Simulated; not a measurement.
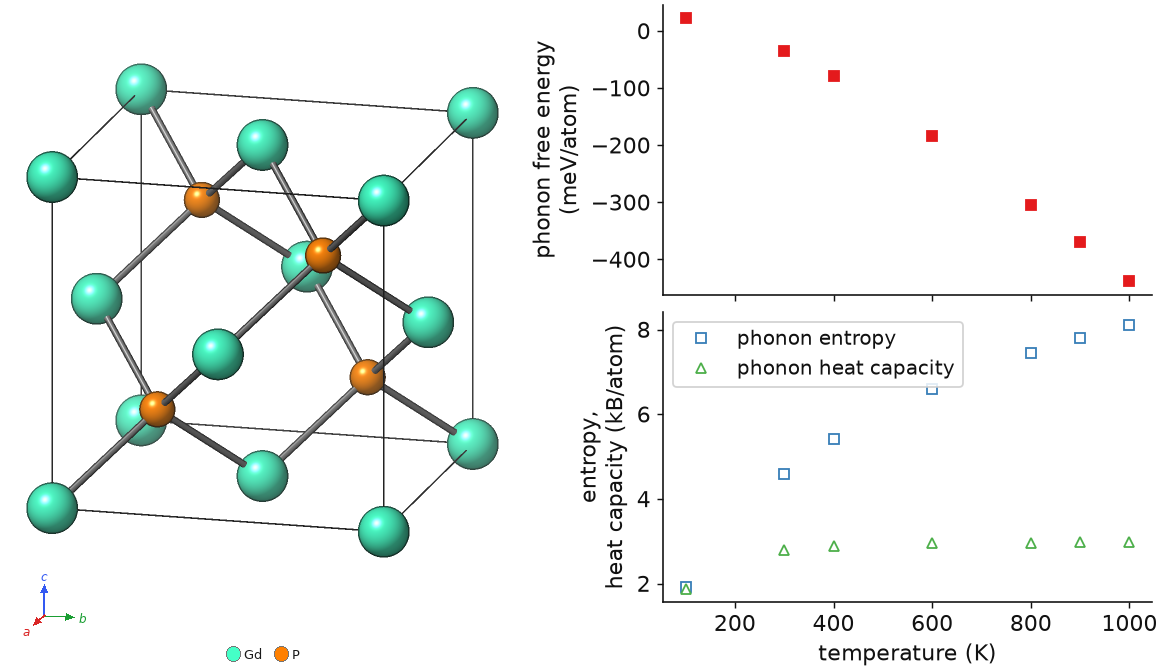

The figure shows the phonon free energy, phonon entropy and phonon heat capacity against temperature for GdP, space group F-43m (No. 216) (cell built by us, not taken from a database). The conventional cell is drawn beside the plot.

Cell as given: a = 4.435 Å, b = 4.435 Å, c = 4.435 Å, α = 60.00°, β = 60.00°, γ = 60.00°; 2 atoms.

Computed with an electronic-structure code: plane-wave density functional theory, PAW datasets, Gaussian smearing 0.05 eV: harmonic lattice thermodynamics at fixed volume from displacements in the supercell given; kB is Boltzmann's constant. Level: PBEsol, collinear spin. The state reached is ferromagnetic.

| setting | value |
| --- | --- |
| PAW set | soft_2 |
| wave cutoff | 420 eV |
| symmetry use | detected |
| k mesh of unit cell | 6×6×6 |
| supercell | (2, 2, 2) |

The points at temperature 200 K, 500 K and 700 K are left out of the plot. What values does the calculation give there?

```
temperature (K)  phonon free energy (meV/atom)  phonon entropy (kB/atom)  phonon heat capacity (kB/atom)
            200                             -1                     3.492                           2.590
            500                           -128                     6.057                           2.925
            700                           -242                     7.048                           2.961
```

The PBEsol phonon run behind this needed 2.2 min on 4 threads of Arm Neoverse V1, with a peak memory of 2.2 GiB. Command: `dft run input.yaml --threads 4 --pin off --max-ram 8192MiB --backend cpu --events-out ev --progress --plain --runs-dir out`. The host was shared, and the program was a development build.
